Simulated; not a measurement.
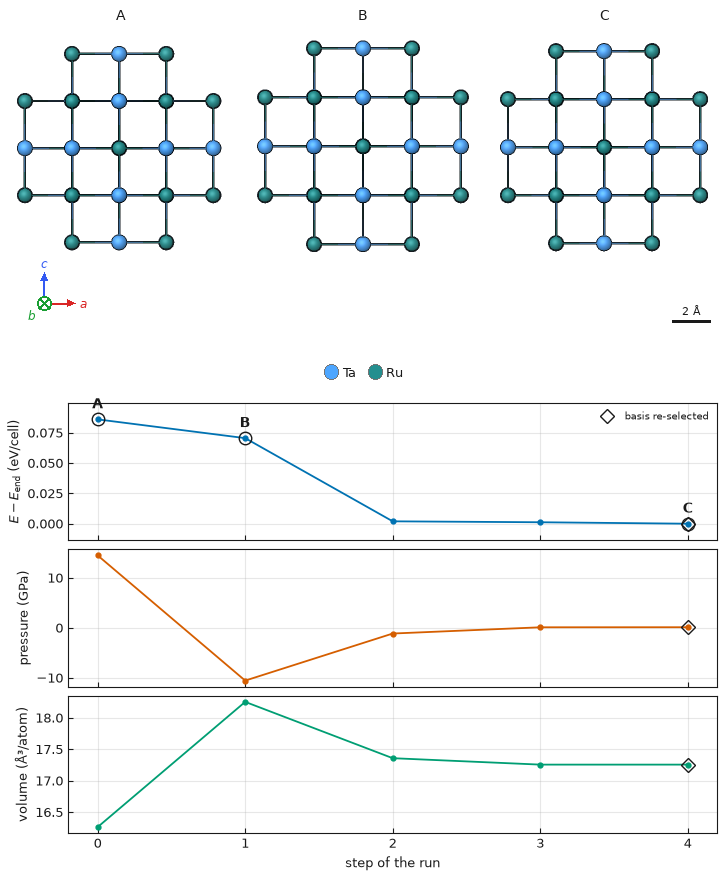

Frames of a relaxation of solid TaRu (built on the rock salt type) (coarse preliminary run), marked on the history of the run. A ball-and-stick model of the conventional cell (4 times the calculation's cell), seen along the b axis. Lengths and directions refer to the drawn axes.

Case: rock salt type (Fm-3m, No. 225).

Computed with an electronic-structure code, DFT r2SCAN, scalar-relativistic, plane waves, PAW. Settings: plane-wave cutoff 500 eV; k-point mesh 6 × 6 × 6; occupations gaussian; smearing width 0.1 eV; no spin polarisation; cell and atoms relaxed; force threshold 0.04 eV/Å; at most 70 steps.

**What happens along the run?**

The atoms keep their places relative to the cell (all moves are under 0.005 Å). The drawn cell changes as follows: a = b = c 5.067 → 5.168 Å (+2.0 %); the volume changes by +6.1 %. Some distances before and after: Ru–Ta 2.534 → 2.584 Å. The space group stays Fm-3m (No. 225). The energy falls by 86.0 meV per cell of the calculation in 3 accepted moves (4 points after the start). All forces vanish by symmetry, so only the cell relaxes. Pressure: 14.49 GPa at the start and 0.12 GPa at the end. At 1 point the geometry stayed and the basis and grid were re-selected for the new cell (energy shift of 1.2 meV per cell of the calculation at most each time). Cost: 13 s on 1 thread of Arm Neoverse V1, with other jobs on the host, peak memory 0.38 GiB. Energy changes below include the shifts from bases selected anew. From step 0 to 1: volume +12.2 %, energy −15.5 meV per cell of the calculation. From step 1 to 4: volume −5.5 %, energy −70.6 meV per cell of the calculation.

| step | E − E(0), meV/atom | pressure, GPa | volume, Å³/atom | note |
| --- | --- | --- | --- | --- |
| 0 | 0.00 | 14.49 | 16.264 |  |
| 1 | -7.73 | -10.55 | 18.253 |  |
| 2 | -42.04 | -1.14 | 17.358 |  |
| 3 | -42.42 | 0.11 | 17.256 |  |
| 4 | -43.02 | 0.12 | 17.256 | same geometry, new basis |
